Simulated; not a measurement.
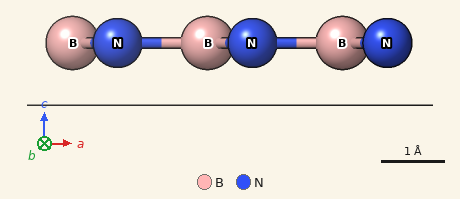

Reference structure: a slab of composition BN at its r2SCAN-relaxed geometry. Style: ball-and-stick. Shown: the 3 × 3 repeat of the cell, outlined in the plane, without the vacuum, along the b axis.

Method: DFT, r2SCAN, plane waves, PAW. (plane-wave cutoff 500 eV; k-point mesh 12 × 12 × 1; occupations fixed; no spin polarisation)

The variant: The cell is strained by 0.0 % along the normal (+c) and −4.0 % across it (volume −7.8 %). The atoms were relaxed with r2SCAN under that strain, and this is a single point on that geometry.

> What does the calculation give for the changed structure?

It costs 111 meV per atom. All forces vanish by symmetry. Among the bonded contacts that change: B–N 1.443 → 1.386 Å. The space group stays P-6m2 (No. 187).

Drawn alike, the variant:

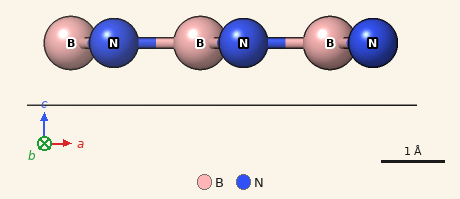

Timing: of two timed runs behind this (r2SCAN single point; inputs of 2 atoms), the shorter took 3.2 s of wall time and the longer 3.5 s, on 2 threads of AMD EPYC 7R13 (Zen 3). The hosts were shared, and the program was a development build.
